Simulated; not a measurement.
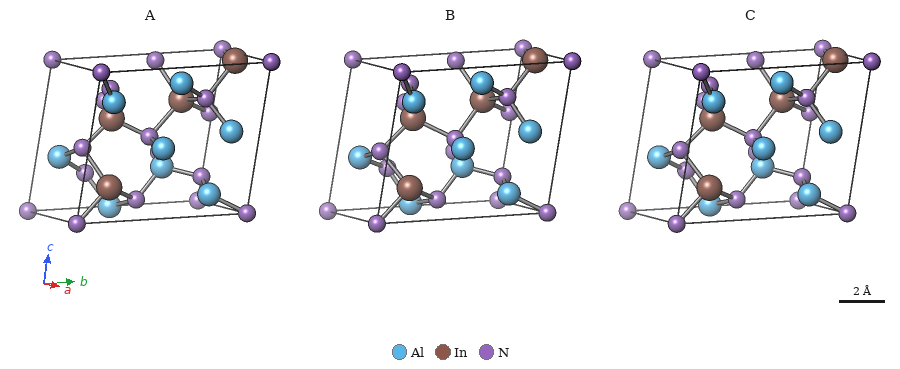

3 geometries from one relaxation of solid Al2InN3 (a generated structure, set up in P1) (coarse preliminary run), in shuffled order. Style: ball-and-stick. Shown: the cell of the calculation (origin shifted), slightly off an axis.

Case: Al and In exchanged on 1 pairs of sites drawn at random in a supercell of the crystal.

Theory: DFT r2SCAN, scalar-relativistic, plane waves, PAW. (plane-wave cutoff 500 eV; k-point mesh 3 × 2 × 2; occupations gaussian; smearing width 0.1 eV; mesh shifted by (0, 0.5, 0.5); no spin polarisation; cell and atoms relaxed; force threshold 0.04 eV/Å; at most 50 steps)

Order the frames from highest to lowest energy.

Answer. A, C, B. They are steps 0, 1, 5, at +166 meV per atom, +29.7 meV per atom relative to the last. The largest move relative to the cell is that of an N atom, 0.33 Å roughly along [3 1 −1]. Largest moves by element: N 0.33 Å, Al 0.13 Å, In 0.06 Å. The drawn cell changes as follows: a 5.612 → 5.621 Å (+0.2 %), b 7.663 → 7.675 Å (+0.2 %), c 7.663 → 7.677 Å (+0.2 %), α 79.1° → 78.8°, β 68.5° → 68.4°; the volume changes by +0.4 %. Some distances before and after: Al–N 2.199 → 1.936 Å, Al–N 2.152 → 1.897 Å, Al–N 2.183 → 1.930 Å, In–N 1.880 → 2.129 Å. Among the angles between lasting bonds that change: Al–N–In 124.4° → 111.2°, Al–N–Al 109.9° → 121.7°, Al–N–Al 102.6° → 112.9°. The space group stays P1 (No. 1). After 4 accepted moves (5 points after the start) the energy has fallen by 166 meV per atom. The largest force component goes from 6.3 to 0.0038 eV/Å. The pressure goes from 5.50 to 0.00 GPa. At 1 point the geometry stayed and the basis and grid were re-selected for the new cell (energy shift of less than 0.05 meV per atom at most each time).

The r2SCAN cell relaxation behind this (24 atoms in its input) took 1.7 min on 4 threads of Arm Neoverse V1, with a peak memory of 1.4 GiB. Command: `dft run input.yaml --threads 4 --pin off --max-ram 9216MiB --backend cpu --events-out ev --progress --plain --runs-dir out`. The host was shared, and the program was a development build.
